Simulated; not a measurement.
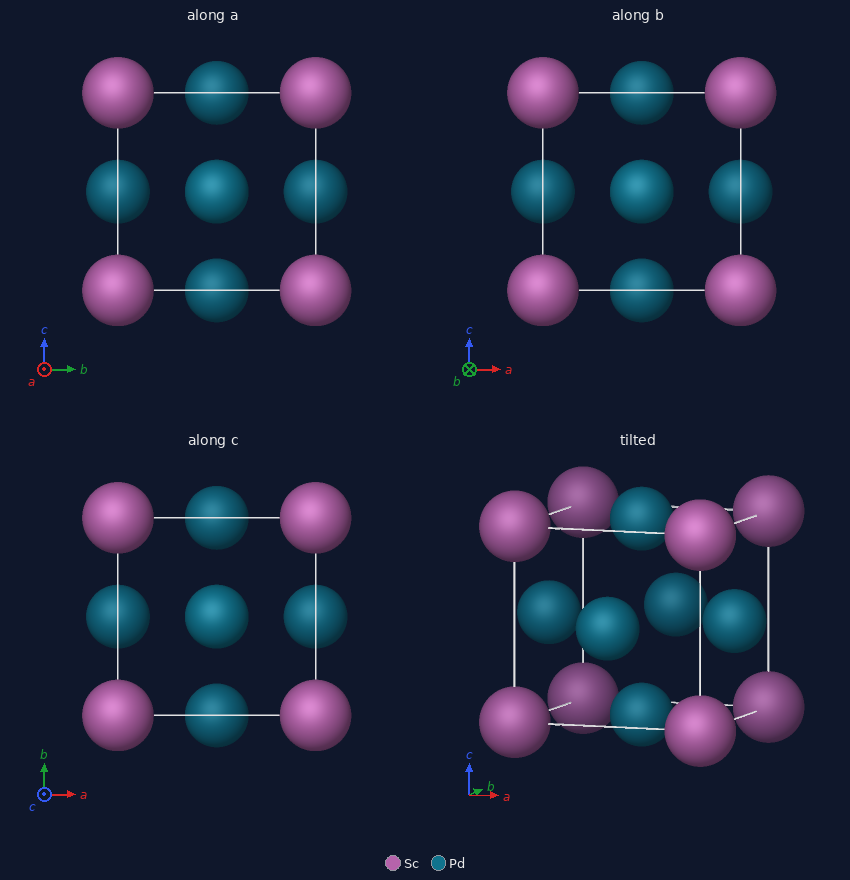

Spheres-only representation of a periodic structure, projected along the a axis, along the b axis, along the c axis and slightly off an axis. Atoms at the boundary of the conventional unit cell (the box) are drawn once for each face, edge or corner they touch.

Lattice parameters: a = 4.033 Å, b = 4.033 Å, c = 4.033 Å, α = 90.00°, β = 90.00°, γ = 90.00°. Put a along x and b in the xy plane.

> Convert the drawing into a POSCAR file.

```
Sc Pd
1.0
     4.033    0.000    0.000
     0.000    4.033    0.000
     0.000    0.000    4.033
Sc Pd
1 3
Direct
  0.0000 0.0000 0.0000
  0.0000 0.5000 0.5000
  0.5000 0.5000 0.0000
  0.5000 0.0000 0.5000
```

The model was built from a structure type known for this compound. The cell was then strained or its atoms displaced on purpose. It was run through an electronic-structure code as a DFT input.

Run time: the PBE single point behind this (4 atoms in its input) took 2 s of wall time on 2 threads of Arm Neoverse V1, with a peak memory of 0.34 GiB. The host was shared, and the program was a development build.
